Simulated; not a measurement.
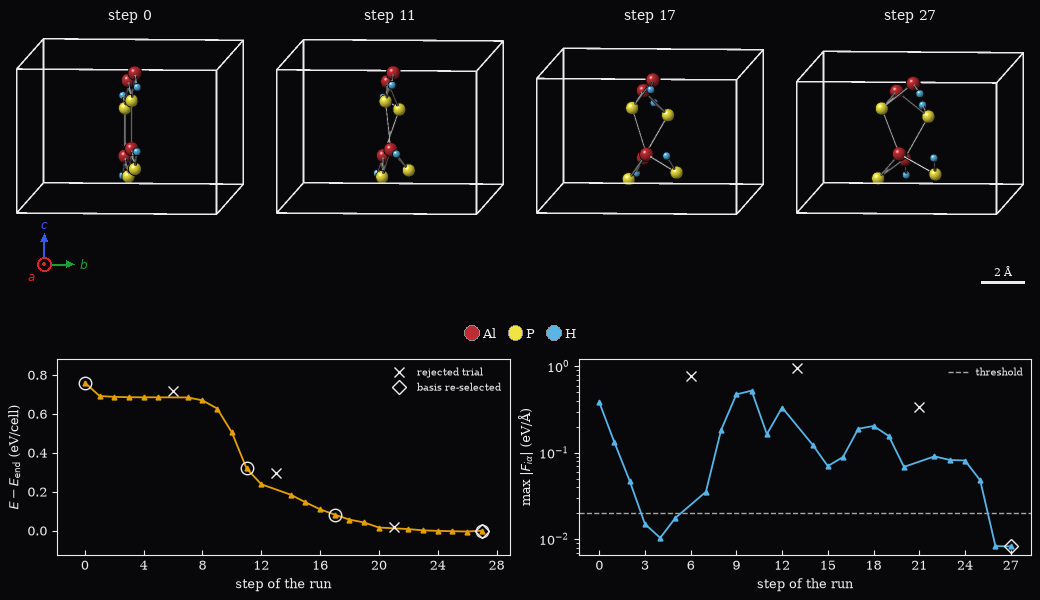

Frames of a relaxation of a wire of composition AlPH, marked on the history of the run. A ball-and-stick model of the cell of the calculation, with the vacuum cut short, seen from a free direction.

Case: armchair ribbon, 4 formula units a period, edges capped with H.

These are results of an electronic-structure code, DFT PBE, scalar-relativistic, plane waves, PAW, not measurements. Set-up: plane-wave cutoff 420 eV; k-point mesh 1 × 1 × 5; occupations gaussian; smearing width 0.05 eV; no spin polarisation; cell relaxed at fixed a, b, alpha, beta, gamma; force threshold 0.02 eV/Å; at most 45 steps.

**Describe the path.**

The largest moves relative to the structure's centre, 1.43 Å, are those of P atoms. By element the largest moves are P 1.43 Å, H 1.20 Å, Al 0.59 Å. Along the periodic axis the drawn cell goes c 6.823 → 6.228 Å (−8.7 %). Near-neighbour distances that change, for instance: Al–P 2.274 → 2.320 Å, H–P 1.420 → 1.431 Å, Al–H 1.600 → 1.592 Å. Bond angles that change, for instance: Al–P–Al 120.0° → 97.5°, Al–P–H 120.0° → 97.8°, Al–P–Al 120.0° → 98.9°. The energy falls by 0.761 eV per cell of the calculation in 23 accepted moves (27 points after the start). Largest force component: 0.38 eV/Å at the start, 0.0082 eV/Å at the end. The line search rejected the trial steps at points 6, 13, 21 of the run, counted from 0. The SCF was repeated once at an unchanged geometry on a basis and grid sized afresh for the cell, which shifted the energy by 4.1 meV per cell of the calculation at most. The run took 62 s on 4 threads of AMD EPYC 9R45 96-Core Processor (Zen 5), on a shared host, peak memory 1.1 GiB. Energy changes below include the shifts from bases selected anew. From step 0 to 11: P atoms move most (0.68 Å), energy −0.441 eV per cell of the calculation. From step 11 to 17: P atoms move most (0.64 Å), energy −0.238 eV per cell of the calculation. From step 17 to 27: P and H atoms move most (0.51 Å), energy −82.5 meV per cell of the calculation.

```json
{"step": "0", "E − E(0), meV/atom": "0.00", "largest force component, eV/Å": "0.3849", "note": ""}
{"step": "1", "E − E(0), meV/atom": "-5.73", "largest force component, eV/Å": "0.1315", "note": ""}
{"step": "2", "E − E(0), meV/atom": "-6.13", "largest force component, eV/Å": "0.0471", "note": ""}
{"step": "3", "E − E(0), meV/atom": "-6.27", "largest force component, eV/Å": "0.0150", "note": ""}
{"step": "4", "E − E(0), meV/atom": "-6.30", "largest force component, eV/Å": "0.0103", "note": ""}
{"step": "5", "E − E(0), meV/atom": "-6.31", "largest force component, eV/Å": "0.0176", "note": ""}
{"step": "6", "E − E(0), meV/atom": "-3.68", "largest force component, eV/Å": "0.7759", "note": "rejected"}
{"step": "7", "E − E(0), meV/atom": "-6.37", "largest force component, eV/Å": "0.0353", "note": ""}
{"step": "8", "E − E(0), meV/atom": "-7.60", "largest force component, eV/Å": "0.1839", "note": ""}
{"step": "9", "E − E(0), meV/atom": "-11.10", "largest force component, eV/Å": "0.4738", "note": ""}
{"step": "10", "E − E(0), meV/atom": "-21.35", "largest force component, eV/Å": "0.5233", "note": ""}
{"step": "11", "E − E(0), meV/atom": "-36.76", "largest force component, eV/Å": "0.1642", "note": ""}
{"step": "12", "E − E(0), meV/atom": "-43.54", "largest force component, eV/Å": "0.3336", "note": ""}
{"step": "13", "E − E(0), meV/atom": "-38.83", "largest force component, eV/Å": "0.9655", "note": "rejected"}
{"step": "14", "E − E(0), meV/atom": "-48.01", "largest force component, eV/Å": "0.1241", "note": ""}
{"step": "15", "E − E(0), meV/atom": "-51.23", "largest force component, eV/Å": "0.0700", "note": ""}
{"step": "16", "E − E(0), meV/atom": "-54.27", "largest force component, eV/Å": "0.0893", "note": ""}
{"step": "17", "E − E(0), meV/atom": "-56.56", "largest force component, eV/Å": "0.1895", "note": ""}
{"step": "18", "E − E(0), meV/atom": "-58.69", "largest force component, eV/Å": "0.2041", "note": ""}
{"step": "19", "E − E(0), meV/atom": "-59.91", "largest force component, eV/Å": "0.1562", "note": ""}
{"step": "20", "E − E(0), meV/atom": "-62.07", "largest force component, eV/Å": "0.0686", "note": ""}
{"step": "21", "E − E(0), meV/atom": "-62.04", "largest force component, eV/Å": "0.3385", "note": "rejected"}
{"step": "22", "E − E(0), meV/atom": "-62.74", "largest force component, eV/Å": "0.0909", "note": ""}
{"step": "23", "E − E(0), meV/atom": "-63.29", "largest force component, eV/Å": "0.0825", "note": ""}
{"step": "24", "E − E(0), meV/atom": "-63.51", "largest force component, eV/Å": "0.0813", "note": ""}
{"step": "25", "E − E(0), meV/atom": "-63.65", "largest force component, eV/Å": "0.0479", "note": ""}
{"step": "26", "E − E(0), meV/atom": "-63.77", "largest force component, eV/Å": "0.0083", "note": ""}
{"step": "27", "E − E(0), meV/atom": "-63.43", "largest force component, eV/Å": "0.0082", "note": "same geometry, new basis"}
```
